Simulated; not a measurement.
Cu (Pm-3n, No. 223): the end point of a relaxation with the program, DFT, BLYP, plane waves (420 eV) with PAW, scalar-relativistic; the starting structure was generated, so it need not be a known form of this composition.

```cif
data_structure
_symmetry_space_group_name_H-M 'P 1'
_symmetry_Int_Tables_number 1
_cell_length_a 4.7091
_cell_length_b 4.7091
_cell_length_c 4.7091
_cell_angle_alpha 90.000
_cell_angle_beta 90.000
_cell_angle_gamma 90.000
_cell_volume 104.43
loop_
_atom_site_label
_atom_site_type_symbol
_atom_site_fract_x
_atom_site_fract_y
_atom_site_fract_z
_atom_site_occupancy
Cu1 Cu 0.00000 0.00000 0.00000 1
Cu2 Cu 0.50000 0.50000 0.50000 1
Cu3 Cu 0.25000 0.00000 0.50000 1
Cu4 Cu 0.75000 0.00000 0.50000 1
Cu5 Cu 0.50000 0.25000 0.00000 1
Cu6 Cu 0.50000 0.75000 0.00000 1
Cu7 Cu 0.00000 0.50000 0.25000 1
Cu8 Cu 0.00000 0.50000 0.75000 1
```

What will a HAADF-like image along [111] show? The image is simulated as a sum over atoms of Z^1.7, blurred by a 0.59 Å probe (no channelling). The probe carries 15 % of its weight in a tail 2.5 times as wide. The display is stretched by a gamma of 0.8; percentages refer to the linear signal. Shot noise and a slight drift were added.

Answer. The columns repeat on a hexagonal net with a repeat of 3.84 Å (plane group p6mm). The brightest columns hold 2 Cu per repeat; in falling brightness follow 1 Cu (about 50 %). Brightness is counted from the darkest point of the image. The shortest distance between visible columns is 0.96 Å in projection (between Cu columns). Along the beam the structure repeats every 8.16 Å (by the cell; the image doesn't show it).

| column | atoms along the beam per repeat | peak brightness |
| --- | --- | --- |
| Cu | 2 Cu | 100 % |
| Cu | 1 Cu | 50 % |

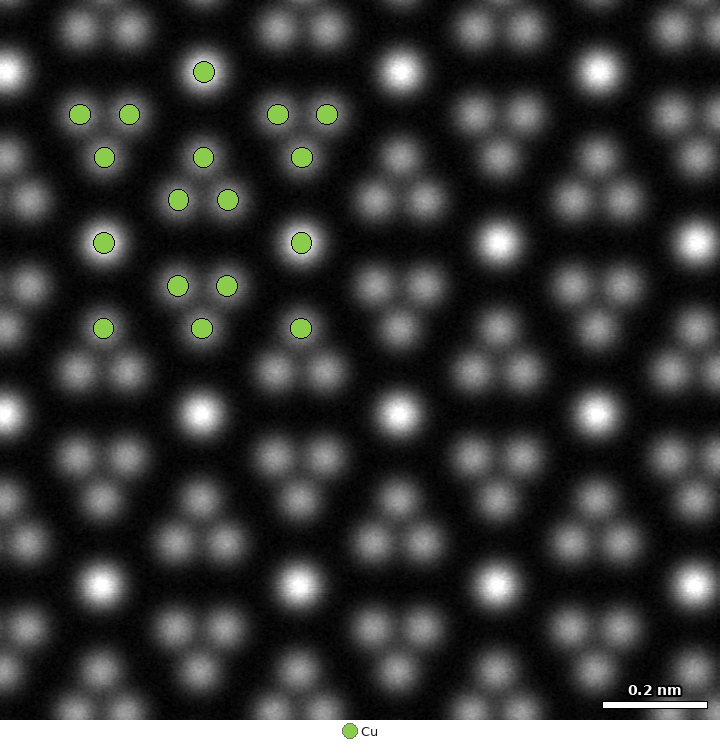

The simulated image, with the columns of the model marked in one corner.

Run time: the BLYP relaxation behind this (8 atoms in its input) needed 19 s on 4 threads of Arm Neoverse V2, with a peak memory of 0.59 GiB. The command was `dft run input.yaml --threads 4 --pin off --max-ram 8192MiB --backend cpu --events-out ev --progress --plain --runs-dir out`. The host was shared with other jobs. The program was a development build.
